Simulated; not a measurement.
## Run report: EuN, single-point calculation (part 2 of 3)

Continued. System: EuN (Fm-3m, 2 atoms in the cell). Method: DFT r2SCAN+U, scalar-relativistic, plane waves, PAW, Ueff = 1 eV on Eu atom 1 f, spin-polarised; cutoff 500 eV, 7×7×7 k-mesh, Gaussian smearing of 0.05 eV, collinear spins. The structure was built on a prototype by a generator; it need not be a known phase. It belongs to a series of runs on one base structure; here: random orbitals: random, high filling.

Geometry of the input (Å; fractional positions):
```
0.0000  2.5070  2.5070
2.5070  0.0000  2.5070
2.5070  2.5070  0.0000
Eu 0.5000  0.5000  0.5000
N  0.0000  0.0000  0.0000
```

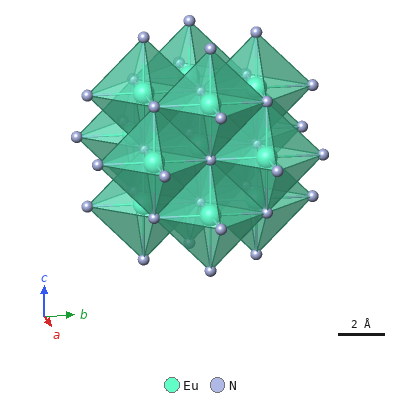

The structure (polyhedral view of the cell 4 times as large as that of the calculation, set on its symmetry axes, seen slightly off an axis; polyhedra are completed across the faces of the cell).

The program's output, continued
```
SCF iter   1: F=—  HF=-9165.087224 eV  |F-HF|=—  |Δ(HF+E_count)|=         —  Δρ=3.20e-1 (↑2.15e-1 ↓3.20e-1)  dr2=1.46e1  dr2_τ=4.31e-1  dr2_m=1.89e1  M=6.000 μB ∫|m|=6.286 μB  β_m=1.00  ethr=3.10e-3  ⟨swp⟩=5.8  Hψ=27370  notcnv=0
preconditioner: auto → Kerker (q_TF=auto, 2.570 Å⁻¹)  [metal: Δε(μ)=0.017 eV  Ē_g=12.945 eV  σ=0.050 eV  W_gap=0.19  n_scr=14 (ndim 8)  ℏωp=29.6 eV  f_vac=0.000  D(μ)=0.83/eV (n_scr^D=8)]
spin=Collinear: Kerker preconditioning applied to the charge; magnetization (m = ρ↑ − ρ↓) channel mixes plain (no charge-response kernel on spin).
SCF iter   2: F=—  HF=-9156.730156 eV  |F-HF|=—  |Δ(HF+E_count)|=    8.36e0  Δρ=7.54e-2 (↑5.96e-2 ↓7.54e-2)  dr2=2.84e0  dr2_τ=7.14e-2  dr2_m=9.26e-1  M=6.000 μB ∫|m|=6.421 μB  β_m=1.00  ethr=3.10e-3  ⟨swp⟩=3.1  Hψ=20514  notcnv=0  defer=357  κ⁻¹=1.0e0(r=1)
SCF iter   3: F=—  HF=-9158.475547 eV  |F-HF|=—  |Δ(HF+E_count)|=    1.75e0  Δρ=4.67e-2 (↑4.67e-2 ↓1.92e-2)  dr2=4.96e-1  dr2_τ=3.03e-2  dr2_m=1.80e-1  M=6.073 μB ∫|m|=6.747 μB  β_m=1.00  ethr=3.10e-3  ⟨swp⟩=3.3  Hψ=13141  notcnv=0  defer=359  κ⁻¹=1.4e-2(r=2)
SCF iter   4: F=—  HF=-9162.220609 eV  |F-HF|=—  |Δ(HF+E_count)|=    3.75e0  Δρ=6.58e-2 (↑6.58e-2 ↓1.67e-2)  dr2=2.05e0  dr2_τ=1.75e-2  dr2_m=2.66e-1  M=6.000 μB ∫|m|=6.398 μB  β_m=0.30  ethr=2.25e-3  ⟨swp⟩=3.6  Hψ=16211  notcnv=0  defer=345  κ⁻¹=1.4e-3(r=3)
SCF iter   5: F=—  HF=-9164.820660 eV  |F-HF|=—  |Δ(HF+E_count)|=    2.60e0  Δρ=6.18e-2 (↑6.18e-2 ↓2.08e-2)  dr2=2.23e0  dr2_τ=8.43e-3  dr2_m=1.87e-1  M=6.000 μB ∫|m|=6.364 μB  β_m=0.30  ethr=2.25e-3  ⟨swp⟩=2.3  Hψ=13283  notcnv=0  defer=313  κ⁻¹=2.8e-5(r=4)
SCF iter   6: F=—  HF=-9166.025926 eV  |F-HF|=—  |Δ(HF+E_count)|=    1.21e0  Δρ=6.40e-2 (↑6.40e-2 ↓2.16e-2)  dr2=2.26e0  dr2_τ=7.29e-3  dr2_m=1.67e-1  M=6.000 μB ∫|m|=6.346 μB  β_m=0.30  ethr=2.25e-3  ⟨swp⟩=3.1  Hψ=12443  notcnv=0  defer=319  κ⁻¹=5.9e-6(r=5)
Mixer restart at iter 6: flushing history
SCF iter   7: F=-9166.625937 eV  HF=-9166.241721 eV  |F-HF|=3.84e-1  |Δ(HF+E_count)|=         —  Δρ=2.72e-2 (↑2.72e-2 ↓2.30e-2)  dr2=5.63e-1  dr2_τ=1.53e-2  dr2_m=3.24e-2  M=6.000 μB ∫|m|=6.558 μB  β_m=1.00  ethr=2.25e-3  ⟨swp⟩=3.5  Hψ=17581  notcnv=0  defer=307
SCF iter   8: F=-9166.803283 eV  HF=-9166.487261 eV  |F-HF|=3.16e-1  |Δ(HF+E_count)|=   2.46e-1  Δρ=2.69e-2 (↑2.69e-2 ↓1.30e-2)  dr2=3.11e-1  dr2_τ=5.64e-3  dr2_m=3.67e-2  M=6.000 μB ∫|m|=6.706 μB  β_m=1.00  ethr=2.25e-3  ⟨swp⟩=2.4  Hψ=11902  notcnv=0  defer=317  κ⁻¹=1.0e0(r=1)
SCF iter   9: F=-9166.909543 eV  HF=-9166.714654 eV  |F-HF|=1.95e-1  |Δ(HF+E_count)|=   2.27e-1  Δρ=1.40e-2 (↑1.40e-2 ↓8.63e-3)  dr2=1.17e-1  dr2_τ=1.90e-3  dr2_m=6.33e-3  M=6.000 μB ∫|m|=6.717 μB  β_m=1.00  ethr=1.41e-3  ⟨swp⟩=2.8  Hψ=12299  notcnv=0  defer=317  κ⁻¹=2.2e-1(r=2)
SCF iter  10: F=-9166.918688 eV  HF=-9166.827246 eV  |F-HF|=9.14e-2  |Δ(HF+E_count)|=   1.13e-1  Δρ=8.91e-3 (↑8.91e-3 ↓3.37e-3)  dr2=2.32e-2  dr2_τ=3.81e-4  dr2_m=5.39e-3  M=6.000 μB ∫|m|=6.672 μB  β_m=0.30  ethr=5.33e-4  ⟨swp⟩=3.1  Hψ=14120  notcnv=0  defer=324  κ⁻¹=1.3e-3(r=3)
SCF iter  11: F=-9166.700453 eV  HF=-9166.930975 eV  |F-HF|=2.31e-1  |Δ(HF+E_count)|=   1.04e-1  Δρ=2.87e-2 (↑2.87e-2 ↓3.24e-3)  dr2=2.91e-1  dr2_τ=2.40e-3  dr2_m=5.03e-2  M=6.000 μB ∫|m|=6.876 μB  β_m=1.00  ethr=1.05e-4  ⟨swp⟩=3.0  Hψ=14802  notcnv=0  defer=328  κ⁻¹=3.4e-4(r=4)
SCF iter  12: F=-9166.779507 eV  HF=-9166.963387 eV  |F-HF|=1.84e-1  |Δ(HF+E_count)|=   3.24e-2  Δρ=2.32e-2 (↑2.32e-2 ↓4.75e-3)  dr2=1.99e-1  dr2_τ=5.67e-4  dr2_m=3.22e-2  M=6.000 μB ∫|m|=6.911 μB  β_m=1.00  ethr=1.05e-4  ⟨swp⟩=2.6  Hψ=13994  notcnv=0  defer=329  κ⁻¹=3.7e-5(r=5)
SCF iter  13: F=-9166.891797 eV  HF=-9166.967816 eV  |F-HF|=7.60e-2  |Δ(HF+E_count)|=   4.43e-3  Δρ=1.45e-2 (↑1.45e-2 ↓3.69e-3)  dr2=7.93e-2  dr2_τ=4.01e-4  dr2_m=1.27e-2  M=6.000 μB ∫|m|=6.894 μB  β_m=1.00  ethr=1.05e-4  ⟨swp⟩=2.7  Hψ=13408  notcnv=0  defer=327  κ⁻¹=1.9e-5(r=6)
SCF iter  14: F=-9166.972502 eV  HF=-9166.965515 eV  |F-HF|=6.99e-3  |Δ(HF+E_count)|=   2.30e-3  Δρ=2.12e-3 (↑2.12e-3 ↓1.98e-3)  dr2=3.12e-4  dr2_τ=3.39e-4  dr2_m=1.13e-3  M=6.000 μB ∫|m|=6.823 μB  β_m=1.20  ethr=1.05e-4  ⟨swp⟩=2.8  Hψ=14274  notcnv=0  defer=316
Mixer restart at iter 14: flushing history
spin-set hold released at iteration 14 (site moments contracting): the magnetisation degrees of freedom join the quasi-Newton model from the next iteration; the mixer history was flushed
SCF iter  15: F=-9166.974372 eV  HF=-9166.971495 eV  |F-HF|=2.88e-3  |Δ(HF+E_count)|=   5.98e-3  Δρ=4.11e-3 (↑4.11e-3 ↓4.78e-4)  dr2=4.51e-3  dr2_τ=4.50e-5  dr2_m=1.34e-3  M=6.000 μB ∫|m|=6.787 μB  β_m=1.20  ethr=1.42e-6  ⟨swp⟩=2.2  Hψ=13262  notcnv=0  defer=317  κ⁻¹=1.0e0(r=1)
SCF iter  16: F=-9166.975937 eV  HF=-9166.972261 eV  |F-HF|=3.68e-3  |Δ(HF+E_count)|=   7.66e-4  Δρ=3.26e-3 (↑3.26e-3 ↓3.77e-4)  dr2=3.25e-3  dr2_τ=2.78e-5  dr2_m=7.00e-4  M=6.000 μB ∫|m|=6.787 μB  β_m=1.20  ethr=1.42e-6  ⟨swp⟩=1.9  Hψ=8813  notcnv=0  defer=317  κ⁻¹=1.3e-2(r=2)
SCF iter  17: F=-9166.979400 eV  HF=-9166.974974 eV  |F-HF|=4.43e-3  |Δ(HF+E_count)|=   2.71e-3  Δρ=2.61e-3 (↑2.61e-3 ↓5.14e-4)  dr2=1.86e-3  dr2_τ=1.12e-5  dr2_m=3.96e-4  M=6.000 μB ∫|m|=6.786 μB  β_m=1.20  ethr=1.42e-6  ⟨swp⟩=2.4  Hψ=12418  notcnv=0  defer=314  κ⁻¹=4.7e-3(r=3)
SCF iter  18: F=-9166.982140 eV  HF=-9166.978333 eV  |F-HF|=3.81e-3  |Δ(HF+E_count)|=   3.36e-3  Δρ=2.55e-3 (↑2.55e-3 ↓7.28e-4)  dr2=1.76e-3  dr2_τ=1.16e-5  dr2_m=3.40e-4  M=6.000 μB ∫|m|=6.782 μB  β_m=1.20  ethr=1.42e-6  ⟨swp⟩=2.2  Hψ=11718  notcnv=0  defer=314  κ⁻¹=2.0e-3(r=4)
SCF iter  19: F=-9166.987817 eV  HF=-9166.986774 eV  |F-HF|=1.04e-3  |Δ(HF+E_count)|=   8.44e-3  Δρ=2.48e-3 (↑2.48e-3 ↓9.13e-4)  dr2=1.94e-3  dr2_τ=1.45e-5  dr2_m=3.30e-4  M=6.000 μB ∫|m|=6.765 μB  β_m=1.20  ethr=1.42e-6  ⟨swp⟩=2.6  Hψ=14039  notcnv=0  defer=314  κ⁻¹=9.5e-4(r=5)
SCF iter  20: F=-9166.991607 eV  HF=-9166.991598 eV  |F-HF|=8.37e-6  |Δ(HF+E_count)|=   4.82e-3  Δρ=1.42e-3 (↑1.42e-3 ↓4.19e-4)  dr2=7.57e-4  dr2_τ=6.29e-6  dr2_m=1.43e-4  M=6.000 μB ∫|m|=6.744 μB  β_m=1.20  ethr=1.42e-6  ⟨swp⟩=2.9  Hψ=15698  notcnv=0  defer=311  κ⁻¹=5.0e-4(r=6)
SCF iter  21: F=-9166.992410 eV  HF=-9166.992466 eV  |F-HF|=5.59e-5  |Δ(HF+E_count)|=   8.68e-4  Δρ=9.39e-4 (↑9.39e-4 ↓2.95e-4)  dr2=3.38e-4  dr2_τ=1.80e-6  dr2_m=6.37e-5  M=6.000 μB ∫|m|=6.733 μB  β_m=1.20  ethr=1.42e-6  ⟨swp⟩=2.2  Hψ=13293  notcnv=0  defer=312  κ⁻¹=4.9e-4(r=7)
SCF iter  22: F=-9166.992693 eV  HF=-9166.992692 eV  |F-HF|=4.70e-7  |Δ(HF+E_count)|=   2.26e-4  Δρ=4.62e-4 (↑4.62e-4 ↓2.41e-4)  dr2=1.01e-4  dr2_τ=5.55e-7  dr2_m=1.32e-5  M=6.000 μB ∫|m|=6.728 μB  β_m=1.20  ethr=1.42e-6  ⟨swp⟩=2.5  Hψ=11747  notcnv=0  defer=311  κ⁻¹=4.0e-4(r=8)
SCF iter  23: F=-9166.992818 eV  HF=-9166.992817 eV  |F-HF|=1.38e-6  |Δ(HF+E_count)|=   1.25e-4  Δρ=1.73e-4 (↑1.73e-4 ↓1.13e-4)  dr2=1.53e-5  dr2_τ=1.85e-7  dr2_m=1.28e-6  M=6.000 μB ∫|m|=6.723 μB  β_m=1.20  ethr=4.60e-7  ⟨swp⟩=2.3  Hψ=11846  notcnv=0  defer=310  κ⁻¹=1.5e-3(r=8)
SCF iter  24: F=-9166.992832 eV  HF=-9166.992821 eV  |F-HF|=1.05e-5  |Δ(HF+E_count)|=   4.34e-6  Δρ=1.55e-4 (↑1.55e-4 ↓7.86e-5)  dr2=6.92e-6  dr2_τ=5.41e-8  dr2_m=8.89e-7  M=6.000 μB ∫|m|=6.723 μB  β_m=1.20  ethr=6.94e-8  ⟨swp⟩=2.0  Hψ=9940  notcnv=0  defer=310  κ⁻¹=1.4e-3(r=8)
SCF iter  25: F=-9166.992828 eV  HF=-9166.992834 eV  |F-HF|=5.94e-6  |Δ(HF+E_count)|=   1.28e-5  Δρ=2.60e-4 (↑2.60e-4 ↓4.87e-5)  dr2=1.99e-5  dr2_τ=1.35e-7  dr2_m=4.06e-6  M=6.000 μB ∫|m|=6.726 μB  β_m=1.20  ethr=3.14e-8  ⟨swp⟩=2.2  Hψ=9851  notcnv=0  defer=310  κ⁻¹=2.9e-4(r=8)
SCF iter  26: F=-9166.992839 eV  HF=-9166.992833 eV  |F-HF|=6.13e-6  |Δ(HF+E_count)|=   5.02e-7  Δρ=8.72e-5 (↑8.72e-5 ↓4.56e-5)  dr2=2.43e-6  dr2_τ=2.49e-8  dr2_m=2.15e-7  M=6.000 μB ∫|m|=6.726 μB  β_m=1.20  ethr=3.14e-8  ⟨swp⟩=2.9  Hψ=10168  notcnv=0  defer=310  κ⁻¹=1.9e-4(r=8)
SCF iter  27: F=-9166.992851 eV  HF=-9166.992848 eV  |F-HF|=3.32e-6  |Δ(HF+E_count)|=   1.46e-5  Δρ=5.90e-5 (↑5.90e-5 ↓2.72e-5)  dr2=8.37e-7  dr2_τ=1.06e-8  dr2_m=1.57e-7  M=6.000 μB ∫|m|=6.725 μB  β_m=1.20  ethr=1.10e-8  ⟨swp⟩=2.0  Hψ=9738  notcnv=0  defer=310  κ⁻¹=4.9e-5(r=8)
SCF iter  28: F=-9166.992857 eV  HF=-9166.992854 eV  |F-HF|=3.21e-6  |Δ(HF+E_count)|=   5.54e-6  Δρ=6.30e-5 (↑6.30e-5 ↓2.47e-5)  dr2=1.20e-6  dr2_τ=1.01e-8  dr2_m=2.46e-7  M=6.000 μB ∫|m|=6.727 μB  β_m=1.20  ethr=3.80e-9  ⟨swp⟩=2.2  Hψ=9769  notcnv=0  defer=310  κ⁻¹=6.2e-5(r=8)
SCF iter  29: F=-9166.992865 eV  HF=-9166.992861 eV  |F-HF|=3.68e-6  |Δ(HF+E_count)|=   7.31e-6  Δρ=4.09e-5 (↑4.09e-5 ↓2.28e-5)  dr2=3.48e-7  dr2_τ=4.94e-9  dr2_m=3.81e-8  M=6.000 μB ∫|m|=6.727 μB  β_m=1.20  ethr=3.80e-9  ⟨swp⟩=2.3  Hψ=9838  notcnv=0  defer=310  κ⁻¹=7.7e-5(r=8)
SCF iter  30: F=-9166.992874 eV  HF=-9166.992871 eV  |F-HF|=3.22e-6  |Δ(HF+E_count)|=   9.88e-6  Δρ=4.93e-5 (↑4.93e-5 ↓2.02e-5)  dr2=5.92e-7  dr2_τ=6.06e-9  dr2_m=9.87e-8  M=6.000 μB ∫|m|=6.727 μB  β_m=1.20  ethr=1.58e-9  ⟨swp⟩=2.0  Hψ=9729  notcnv=0  defer=310  κ⁻¹=7.0e-5(r=8)
SCF iter  31: F=-9166.992878 eV  HF=-9166.992874 eV  |F-HF|=3.39e-6  |Δ(HF+E_count)|=   3.58e-6  Δρ=3.24e-5 (↑3.24e-5 ↓1.93e-5)  dr2=1.85e-7  dr2_τ=2.52e-9  dr2_m=1.39e-8  M=6.000 μB ∫|m|=6.727 μB  β_m=1.20  ethr=1.58e-9  ⟨swp⟩=2.1  Hψ=9474  notcnv=0  defer=310  κ⁻¹=5.9e-5(r=8)
SCF iter  32: F=-9166.992889 eV  HF=-9166.992886 eV  |F-HF|=3.30e-6  |Δ(HF+E_count)|=   1.15e-5  Δρ=2.99e-5 (↑2.99e-5 ↓1.74e-5)  dr2=1.39e-7  dr2_τ=2.11e-9  dr2_m=1.19e-8  M=6.000 μB ∫|m|=6.727 μB  β_m=1.20  ethr=8.41e-10  ⟨swp⟩=2.1  Hψ=10002  notcnv=0  defer=310  κ⁻¹=6.7e-5(r=8)
SCF iter  33: F=-9166.992906 eV  HF=-9166.992903 eV  |F-HF|=3.11e-6  |Δ(HF+E_count)|=   1.73e-5  Δρ=3.04e-5 (↑3.04e-5 ↓1.71e-5)  dr2=1.56e-7  dr2_τ=2.15e-9  dr2_m=1.81e-8  M=6.000 μB ∫|m|=6.727 μB  β_m=1.20  ethr=6.32e-10  ⟨swp⟩=3.1  Hψ=11703  notcnv=0  defer=310  κ⁻¹=8.1e-5(r=8)
SCF iter  34: F=-9166.992945 eV  HF=-9166.992943 eV  |F-HF|=2.56e-6  |Δ(HF+E_count)|=   3.97e-5  Δρ=4.11e-5 (↑4.11e-5 ↓1.56e-5)  dr2=4.34e-7  dr2_τ=4.49e-9  dr2_m=9.13e-8  M=6.000 μB ∫|m|=6.727 μB  β_m=1.20  ethr=6.32e-10  ⟨swp⟩=3.7  Hψ=14090  notcnv=0  defer=310  κ⁻¹=1.5e-4(r=8)
SCF iter  35: F=-9166.992979 eV  HF=-9166.992977 eV  |F-HF|=2.11e-6  |Δ(HF+E_count)|=   3.42e-5  Δρ=4.42e-5 (↑4.42e-5 ↓1.51e-5)  dr2=5.42e-7  dr2_τ=3.96e-9  dr2_m=1.01e-7  M=6.000 μB ∫|m|=6.727 μB  β_m=1.20  ethr=6.32e-10  ⟨swp⟩=3.5  Hψ=14006  notcnv=0  defer=310  κ⁻¹=1.9e-4(r=8)
SCF iter  36: F=-9166.992992 eV  HF=-9166.992990 eV  |F-HF|=2.28e-6  |Δ(HF+E_count)|=   1.31e-5  Δρ=3.17e-5 (↑3.17e-5 ↓1.43e-5)  dr2=1.98e-7  dr2_τ=2.74e-9  dr2_m=4.65e-8  M=6.000 μB ∫|m|=6.727 μB  β_m=1.20  ethr=6.32e-10  ⟨swp⟩=2.8  Hψ=10832  notcnv=0  defer=310  κ⁻¹=2.3e-4(r=8)
SCF iter  37: F=-9166.993042 eV  HF=-9166.993075 eV  |F-HF|=3.25e-5  |Δ(HF+E_count)|=   8.44e-5  Δρ=3.59e-4 (↑3.59e-4 ↓1.31e-5)  dr2=3.88e-5  dr2_τ=2.60e-7  dr2_m=9.22e-6  M=6.000 μB ∫|m|=6.725 μB  β_m=1.20  ethr=6.32e-10  ⟨swp⟩=4.1  Hψ=16446  notcnv=0  defer=310  κ⁻¹=1.9e-5(r=8)
SCF iter  38: F=-9166.993053 eV  HF=-9166.993072 eV  |F-HF|=1.92e-5  |Δ(HF+E_count)|=   2.81e-6  Δρ=2.77e-4 (↑2.77e-4 ↓1.28e-5)  dr2=2.32e-5  dr2_τ=1.58e-7  dr2_m=5.53e-6  M=6.000 μB ∫|m|=6.726 μB  β_m=1.20  ethr=6.32e-10  ⟨swp⟩=2.0  Hψ=9770  notcnv=0  defer=310  κ⁻¹=2.1e-5(r=8)
SCF iter  39: F=-9166.993071 eV  HF=-9166.993098 eV  |F-HF|=2.70e-5  |Δ(HF+E_count)|=   2.62e-5  Δρ=3.19e-4 (↑3.19e-4 ↓1.36e-5)  dr2=3.07e-5  dr2_τ=2.06e-7  dr2_m=7.46e-6  M=6.000 μB ∫|m|=6.726 μB  β_m=1.20  ethr=6.32e-10  ⟨swp⟩=3.6  Hψ=14161  notcnv=0  defer=310  κ⁻¹=1.6e-5(r=8)
SCF iter  40: F=-9166.993060 eV  HF=-9166.993097 eV  |F-HF|=3.78e-5  |Δ(HF+E_count)|=   4.73e-7  Δρ=3.74e-4 (↑3.74e-4 ↓1.43e-5)  dr2=4.22e-5  dr2_τ=2.80e-7  dr2_m=1.03e-5  M=6.000 μB ∫|m|=6.725 μB  β_m=1.20  ethr=6.32e-10  ⟨swp⟩=2.0  Hψ=9686  notcnv=0  defer=310  κ⁻¹=2.8e-5(r=8)
```

Cost: the run behind this (2 atoms in its input) needed 5 min on 2 threads of Arm Neoverse N1. The command was `dft run input.yaml --threads 2 --pin off --max-ram 3072MiB --backend cpu --events-out ev --progress --plain --runs-dir out`. The host was shared, so the time is rough. The program was a development build.
